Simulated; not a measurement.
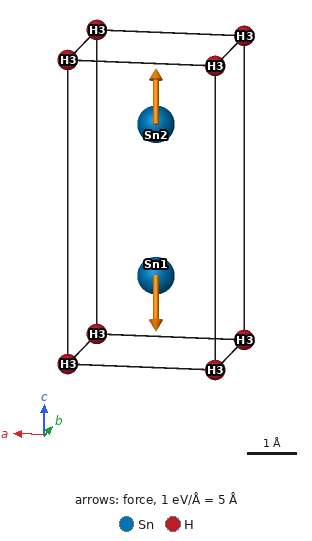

Starting geometry of crystalline Sn2H (a generated structure, set up in P4/mmm) with the computed forces as orange arrows. Style: ball-and-stick. Shown: the cell of the calculation, from a free direction.

Theory: DFT PBE, scalar-relativistic, plane waves, PAW. Set-up: plane-wave cutoff 420 eV; k-point mesh 16 × 16 × 8; occupations gaussian; smearing width 0.1 eV; no spin polarisation; cell and atoms relaxed; force threshold 0.01 eV/Å; at most 80 steps.

> Is this structure relaxed? If not, where do the atoms go?

It isn't relaxed: the largest force vector, on Sn atoms, is 0.23 eV/Å. The atoms end up moving mostly along the starting forces (cosine between the two patterns 1.00). The largest moves relative to the cell, 0.049 Å, are those of Sn1 and Sn2. Sn1 goes along −c. H stays in place. The volume changes by +2.3 %, with a = b 3.072 → 3.157 Å (+2.8 %), c 6.346 → 6.144 Å (−3.2 %). The space group stays P4/mmm (No. 123). The energy falls by 12.2 meV per atom in 5 accepted moves (6 points after the start). The largest force component goes from 0.23 to 0.0001 eV/Å. The pressure goes from 0.55 to 0.01 GPa. At 1 point the geometry stayed and the basis and grid were re-selected for the new cell (energy shift of 0.2 meV per atom at most each time).

Timing: the PBE cell relaxation behind this (3 atoms in its input) took 1.9 min on one thread of Intel Xeon at 2.7 GHz, with a peak memory of 0.53 GiB. The command was `dft run input.yaml --threads 1 --pin off --max-ram 2560MiB --backend cpu --events-out ev --progress --plain --runs-dir out`. The host was shared with other jobs. The program was a development build.
